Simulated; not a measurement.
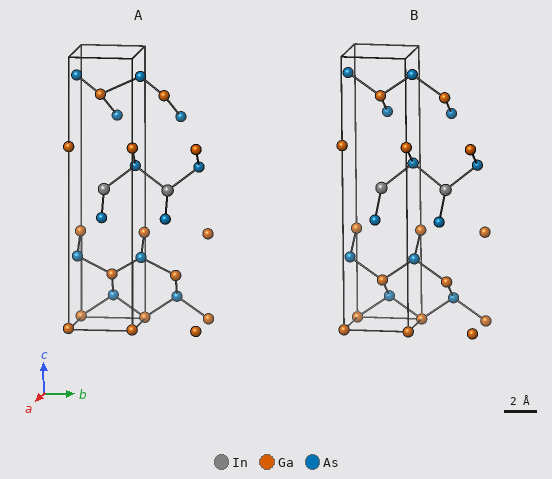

Two geometries of solid InGa5As6 (a generated structure, set up in P1) (coarse preliminary run), drawn at one scale. One is the start of a relaxation, the other its converged end. A ball-and-stick model of the cell of the calculation, reduced to other axes, repeated 1 × 2 × 1 with one cell outlined, seen slightly off an axis. Lengths and directions refer to the drawn axes.

All numbers below come from DFT PBE, scalar-relativistic, plane waves, PAW. Set-up: plane-wave cutoff 420 eV; k-point mesh 6 × 6 × 2; occupations gaussian; smearing width 0.2 eV; no spin polarisation; cell and atoms relaxed; force threshold 0.025 eV/Å; at most 60 steps.

Question: Which of the two is the end point?

Answer: Structure B is the relaxed one. The atom that moves furthest relative to the cell is a Ga atom (0.52 Å roughly along [3 −3 −1]). Largest moves by element: Ga 0.52 Å, As 0.37 Å, In 0.29 Å. Cell: a 4.082 → 4.115 Å (+0.8 %), b 4.094 → 4.116 Å (+0.5 %), c 17.453 → 17.481 Å (+0.2 %), α 88.8° → 90.0°, β 89.7° → 90.0°, γ 88.9° → 90.0°. Volume +1.5 %. Some distances before and after: As–Ga 1.921 → 2.500 Å, As–Ga 3.002 → 2.500 Å, As–Ga 2.053 → 2.502 Å, As–Ga 2.856 → 2.500 Å. Bond angles that change, for instance: Ga–As–Ga 133.0° → 108.8°, Ga–As–Ga 89.1° → 108.8°, As–Ga–As 126.5° → 108.8°. The space group (tolerance 0.01 Å) goes from P1 (No. 1) to P-4m2 (No. 115). The energy falls by 554 meV per atom in 5 accepted moves (6 points after the start). The largest force component goes from 9.6 to 0.0021 eV/Å. Pressure: 8.91 GPa at the start and −0.02 GPa at the end. At 1 point the geometry stayed and the basis and grid were re-selected for the new cell (energy shift of 0.1 meV per atom at most each time). The run took 4.2 min on 4 threads of Arm Neoverse V2, with other jobs on the host, peak memory 1.4 GiB.
